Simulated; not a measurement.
Consider WSe₃.

```xyz
4
Lattice="4.9425 0.0000 0.0000 0.0000 4.9425 0.0000 0.0000 0.0000 4.9425" Properties=species:S:1:pos:R:3 pbc="T T T"
W     0.0000    0.0000    0.0000
Se    0.0000    0.0000    2.4713
Se    0.0000    2.4713    0.0000
Se    2.4713    0.0000    0.0000
```

Space group Pm-3m.

These are results of an electronic-structure code, DFT PBE, scalar-relativistic, plane waves, PAW, not measurements.

### What can the converged valence pseudo-density and electron localisation function tell about the bonding?

W–Se (2.47 Å): ρ is about 0.56 e/Å³ halfway; the ELF is about 0.40 at the midpoint.

### Does the calculation make it a metal, or give it a gap?

It has no gap at the Fermi level in this calculation; for some compounds with open d or f shells that is a failure of the functional, or of the magnetic order tried, and not a property.

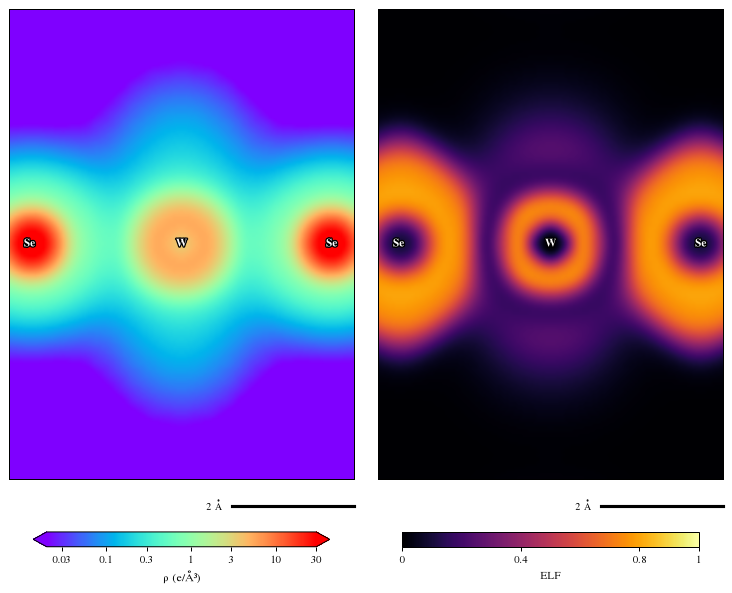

Computed valence pseudo-density and electron localisation function on the (110) plane of the conventional cell, in this order. 

Core electrons are frozen (PAW), and the valence fields are smoothed inside the atomic spheres.

A run of the PBE cell relaxation behind this (4 atoms in its input) took 8.2 s on 2 threads of Intel Xeon Platinum 8375C (Ice Lake), with a peak memory of 0.51 GiB. The command was `dft run input.yaml --threads 2 --pin off --max-ram 7168MiB --backend cpu --events-out ev --progress --plain --runs-dir out`. The host was shared with other jobs. The program was a development build.
